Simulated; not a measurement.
## Electronic structure of Si in real space

```xyz
4
Lattice="4.5902 0.0033 0.0025 0.0033 4.5902 0.0025 0.0013 0.0013 2.5484" Properties=species:S:1:pos:R:3 pbc="T T T"
Si    0.0013    0.0014    2.5484
Si    2.2974    2.2975    1.2766
Si    0.0021    2.2954    0.6383
Si    2.2962    0.0027    1.9125
```

Space group I4₁/amd (the run itself found C2/c); set up as Si, beta-Sn type; a generated structure, not necessarily the stable one; changed on purpose from its base cell (volume × 0.88); computed pressure about 19 GPa in this cell.

Method: DFT, r2SCAN, plane waves (500 eV) with PAW, scalar-relativistic.

In a PAW calculation such maps are meaningful between the atoms, not at the nuclei.

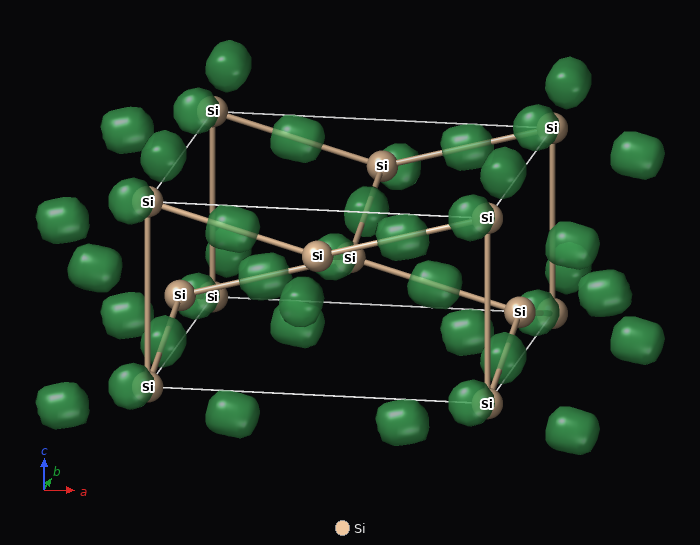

Figure 1. Isosurface of the electron localisation function at 0.85 (green), seen slightly off an axis. Core shells and regions of very low density are left out. Sticks mark near contacts.

> Describe the localisation domains.

At this value the surface marks out eight regions between bonded Si–Si atoms, counted in one cell of 4 atoms. Any copies at cell faces, edges or corners count once. Profiles from the grid: Si–Si (2.38 Å): the ELF peaks at about 0.90 between the atoms. Si–Si (2.55 Å): the ELF peaks at about 0.75 between the atoms.

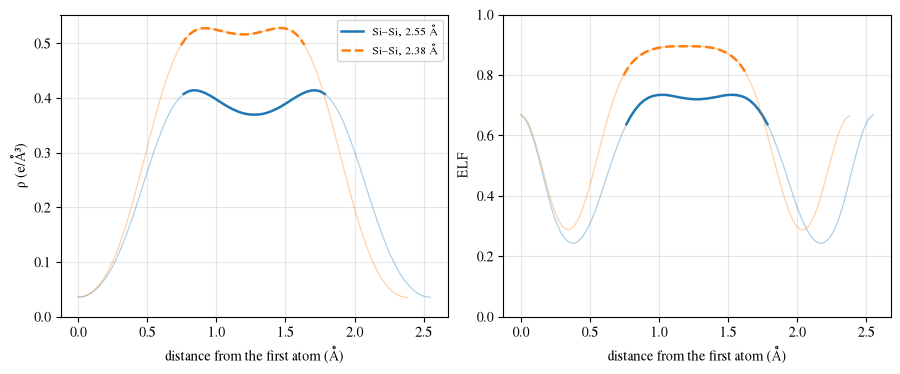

Figure 2. Valence pseudo-density and ELF along straight lines between neighbouring atoms. Thin, pale parts lie inside the atomic spheres.

> What can be read from the curves?

Si–Si (2.55 Å): ρ at the midpoint is about 0.37 e/Å³; the ELF peaks at about 0.75 between the atoms.
Si–Si (2.38 Å): ρ is about 0.52 e/Å³ halfway; the ELF peaks at about 0.90 between the atoms.

> Metal or insulator at this level of theory?

It is gapless in this calculation (a metal or semimetal).

Timing: the r2SCAN equation of state behind this (2 atoms in its input) needed 32 s of wall time on one thread of Intel Xeon Platinum 8259CL (Skylake/Cascade Lake). Command: `dft run input.yaml --threads 1 --pin off --max-ram 3584MiB --backend cpu --events-out ev --progress --plain --runs-dir out`. The host was shared, and the program was a development build.
